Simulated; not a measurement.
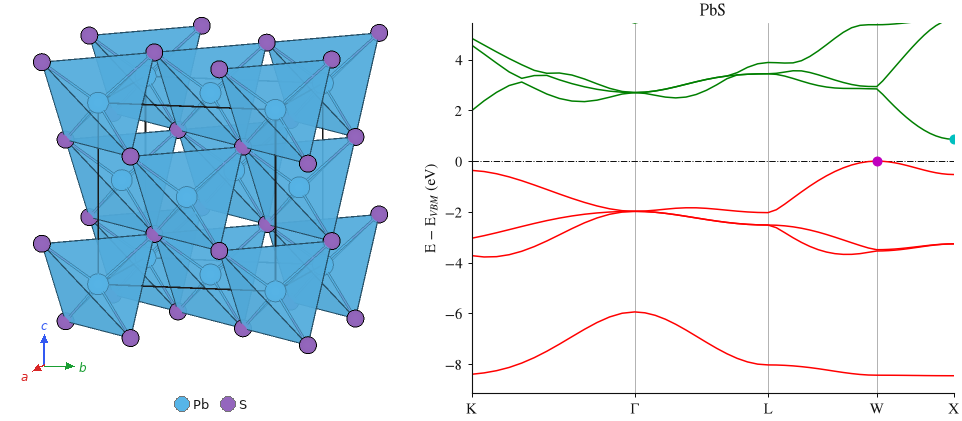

Band structure of PbS, space group F-43m (No. 216), 2 atoms in the cell, beside the structure. DFT with r2SCAN, PAW plane waves, no spin polarisation, 7×7×7 k mesh, 500 eV cutoff, Fermi-Dirac smearing of 0.057 eV. Energies are counted from the top of the valence band.

The material is gapped. The gap along this path is 0.86 eV and indirect, from the valence-band top at W to the conduction-band bottom at X; the smallest direct gap is 1.39 eV, at X. The top valence level at W is a single band, not degenerate (spin aside). The top valence band spans 2.0 eV and the lowest conduction band 2.6 eV. The direct gaps are 1.39 eV at X, 5.47 eV at L and 2.84 eV at W.

The structure was built from a prototype or by substitution, so it need not be a known phase. Spin-orbit coupling is left out, which matters for Pb.

The run behind this (2 atoms in its input) took 33 s of wall time on one thread (processor not recorded). The program was a development build.
